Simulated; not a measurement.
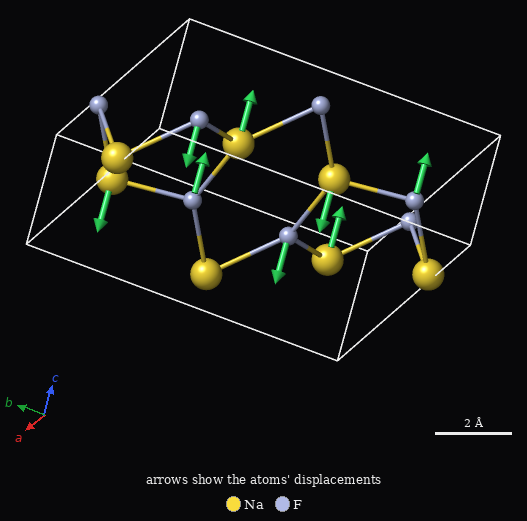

The lowest optical mode of crystalline NaF (a generated structure), space group Cm (No. 8), at the zone centre. The green arrows are the displacements of the atoms (eigenvector over the root of the mass), of arbitrary overall length and sign. The picture is a ball-and-stick view of the conventional cell (2 times the calculation's cell), seen from a free direction. Lengths and directions refer to the drawn axes.

Theory: DFT PBE, scalar-relativistic, plane waves, PAW. Set-up: plane-wave cutoff 420 eV; k-point mesh 6 × 6 × 8; occupations fixed; no spin polarisation.

Frequencies are those without the non-analytic (LO–TO) term.

**Is the structure stable against all modes at this point?**

Yes: this softest mode has a real frequency, and so have all others here. That speaks for this wave vector alone: the rest of the zone isn't judged here. This is the A″ mode at 63 cm⁻¹, the lowest optical level, infrared- and Raman-active by symmetry. The Na (2a) and F (2a) atoms stay at rest; all motion is along c; atoms of one kind move against one another, with no net shift of any sublattice; the kinetic energy is shared as Na 55 %, F 45 %.

The PBE phonon run behind this took 43 min (wall time) on 4 threads of Arm Neoverse N1, with a peak memory of 1.9 GiB. Command: `dft run input.yaml --threads 4 --pin off --max-ram 8192MiB --backend cpu --events-out ev --progress --plain --runs-dir out`. The host was shared, and the program was a development build.
